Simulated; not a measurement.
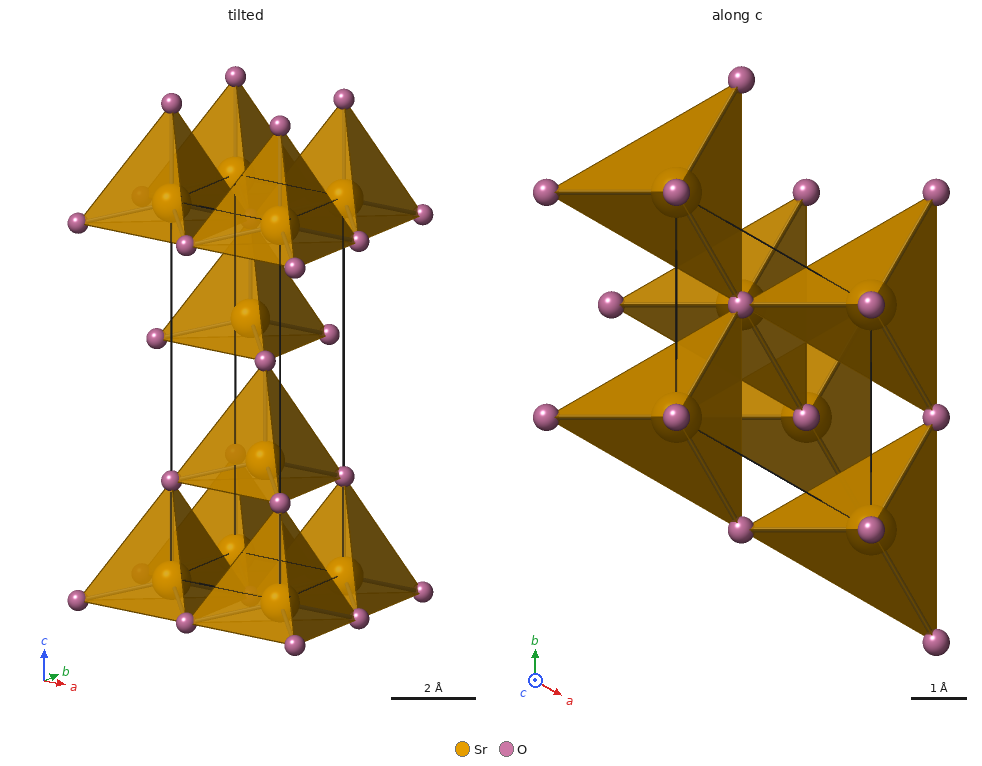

This polyhedral model is shown slightly off an axis and along the c axis. Lines trace the edges of the conventional unit cell. Some neighbours outside the box are added.

SrO, space group R3m (No. 160), a = 4.161 Å, b = 4.161 Å, c = 9.135 Å, α = 90.00°, β = 90.00°, γ = 120.00°. The structure comes from a structure type filled with these elements by a generator (whether the compound takes this form wasn't checked). The cell was then strained or its atoms displaced on purpose. An electronic-structure calculation with the program was run on it.

This one geometry was computed with an electronic-structure code (DFT, plane waves, PAW) at three levels of theory: HSE06, PBE and r2SCAN. It was relaxed with r2SCAN and then strained.

Question: How does the band gap change with the level of theory?

Answer: PBE: a gap of 2.37 eV, indirect; r2SCAN: a gap of 2.75 eV, indirect; HSE06: a gap of 3.68 eV, indirect.

Question: Collect the results in a table.

Answer:
| level | cutoff (eV) | k-mesh of the run's cell | gap (eV) | pressure (GPa) |
| --- | --- | --- | --- | --- |
| HSE06 | 420 | 6×6×6 | 3.68 | -3.5 |
| PBE | 420 | 8×8×8 | 2.37 | -2.2 |
| r2SCAN | 500 | 8×8×8 | 2.75 | -3.3 |

Gaps are taken on the k-mesh, the band path or extra points of each run.

Wall times with 2 atoms in the input: PBE single point, 1.5 s; r2SCAN single point, 3.8 s; HSE06 single point, 30 s. They ran on 4 threads (processor not recorded). Launch command: `dft run input.yaml --threads 4 --pin off --max-ram 3686MiB --backend cpu --events-out ev --progress --plain --runs-dir out`. Each time covers all that its run computed. The program was a development build.
